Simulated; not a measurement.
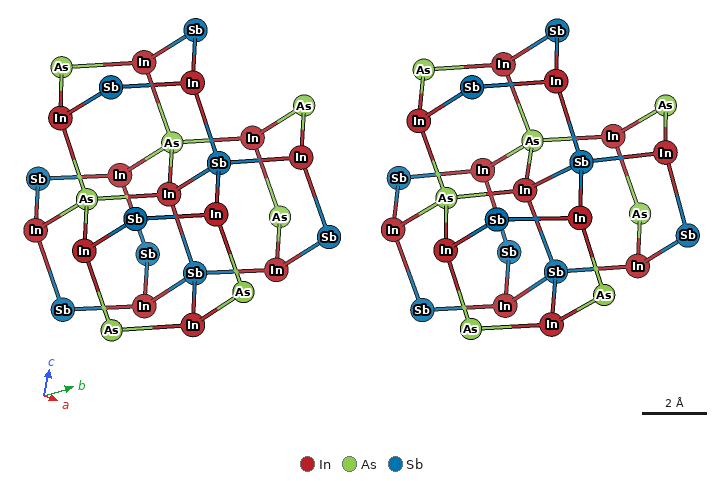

Two geometries of a crystal of In$_{64}$As$_{32}$Sb$_{32}$ (a generated structure, set up in P1), drawn at one scale. One is the start of a relaxation, the other its converged end. A ball-and-stick model of the atoms within 5.8 Å of the atom that moves most (axes of the cell of the calculation), seen slightly off an axis.

These are results of DFT, PBEsol, PAW, plane waves, not measurements. Set-up: plane-wave cutoff 420 eV; k-point mesh 1 × 1 × 1; mesh shifted by (0.5, 0.5, 0.5); no spin polarisation; cell relaxed at fixed shape; force threshold 0.03 eV/Å; at most 80 steps.

Which of the two is the end point?

Answer. The right one is the relaxed one. After 4 geometry steps the energy has fallen by 38.2 meV per atom. Largest force component: 1.6 eV/Å at the start, 0.026 eV/Å at the end. The pressure goes from 0.47 to −0.01 GPa. The atom that moves furthest relative to the cell is an In atom (0.23 Å along [−3 −2 3]). By element the largest moves are In 0.23 Å, As 0.14 Å, Sb 0.11 Å. The volume changes by −0.1 %, with a = b = c 17.830 → 17.826 Å (0.0 %). Among the contacts that change: In–Sb 2.652 → 2.826 Å, In–Sb 2.659 → 2.806 Å, As–In 2.789 → 2.660 Å, As–In 2.766 → 2.652 Å. Bond angles that change, for instance: Sb–In–Sb 110.6° → 102.4°, As–In–As 109.3° → 115.6°, In–Sb–In 108.3° → 113.6°. The space group stays P1 (No. 1).

Cost: the run behind this (128 atoms in its input) took 23 s on one NVIDIA GB300 GPU, with 8 threads of Arm Neoverse V2. Launch command: `dft run in.yaml --threads 8 --pin off --max-ram 118750MiB --runs-dir r --events-out ev --progress --plain --backend cuda --devices 0,`. The host was shared with other jobs. The program was a development build.
